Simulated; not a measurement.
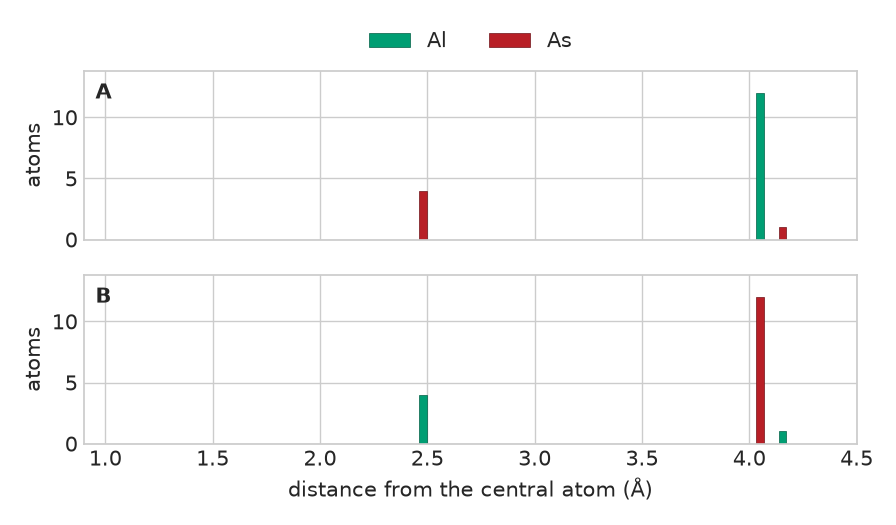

Neighbour shells computed from the structure of AlAs: each bar gives the number of atoms of one element at one distance (within 0.03 Å) from a central atom. Basis of the simulation: coordinates from a relaxation with DFT PBE, scalar-relativistic, plane waves, PAW; the starting structure was generated, so it need not be a known form of this composition.

```
a = 4.042 Å, b = 4.042 Å, c = 6.642 Å, α = 90.00°, β = 90.00°, γ = 120.00°
Al1  0.3333  0.6667  0.0002
As2  0.3333  0.6667  0.3748
Al3  0.6667  0.3333  0.5002
As4  0.6667  0.3333  0.8748
```

### Which atom of the list is the centre of each panel?

panel A: Al1 (or an equivalent site: Al3); panel B: As2 (or an equivalent site: As4).

### List the closest shells (up to six) of each central atom.

Panel A: 4 As at 2.48 Å, 12 Al at 4.05 Å, 1 As at 4.15 Å
Panel B: 4 Al at 2.48 Å, 12 As at 4.05 Å, 1 Al at 4.15 Å

Time and hardware: a run of the PBE cell relaxation behind this (4 atoms in its input) needed 37 s of wall time on one thread of Intel Xeon Platinum 8488C (Sapphire Rapids), with a peak memory of 0.4 GiB. The host was shared with other jobs. The program was a development build.
